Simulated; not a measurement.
# TaC (rocksalt type): the cost of one run

Method: DFT, PBE, all-electron LAPW, scalar-relativistic.

### Step 1. Starting point

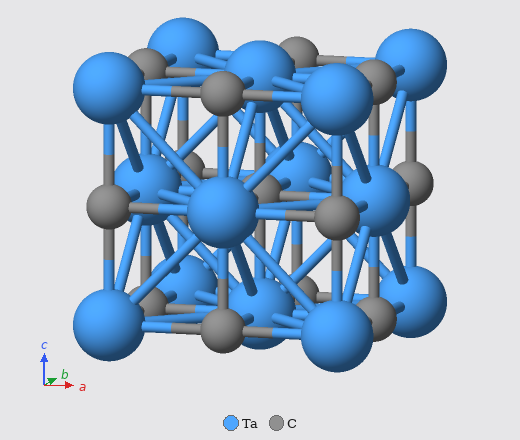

The starting structure, seen slightly off an axis (tantalum blue, carbon grey). Atoms on the faces are drawn again on the opposite ones. The cell drawn here is the conventional one.

Structure file:

```cif
data_structure
_symmetry_space_group_name_H-M 'P 1'
_symmetry_Int_Tables_number 1
_cell_length_a 3.0899
_cell_length_b 3.0899
_cell_length_c 3.0899
_cell_angle_alpha 60.000
_cell_angle_beta 60.000
_cell_angle_gamma 60.000
_cell_volume 20.86
loop_
_atom_site_label
_atom_site_type_symbol
_atom_site_fract_x
_atom_site_fract_y
_atom_site_fract_z
_atom_site_occupancy
Ta1 Ta 0.00000 0.00000 0.00000 1
C1 C 0.50000 0.50000 0.50000 1
```

Atoms are numbered in the order of the input: Ta1, C2.

### Step 2. Rocksalt relaxed under pressure, LAPW

Input file input.yaml:

```yaml
crystal:
  lattice:
    - [0.0, 2.1849177051, 2.1849177051]
    - [2.1849177051, 0.0, 2.1849177051]
    - [2.1849177051, 2.1849177051, 0.0]
  atoms:
    - { symbol: Ta, position: [0.0, 0.0, 0.0] }
    - { symbol: C, position: [0.5, 0.5, 0.5] }
kpoints:
  mp_grid: { grid: [16, 16, 16] }
scf:
  occupations: { method: fermi_dirac, width: 0.05 }
hamiltonian:
  xc: pbe
  pseudopotentials: { kind: all_electron, lapw: { basis_error: 0.0005 } }
output:
  forces: true
  stress: true
  eigenvalues: true
relax:
  f_tol: 0.005
  max_steps: 12
  cell: { p_target: 27.0, stress_tol: 0.03 }
```

On the command line:

```sh
$ dft run input.yaml --threads 1 --pin off --max-ram 3584MiB --backend cpu --events-out ev --progress --plain --runs-dir out
```

What time and memory should one allow on 1 thread of AMD EPYC 7R43 (Zen 3), shared host?

About 87 s, with a peak of 0.66 GiB.
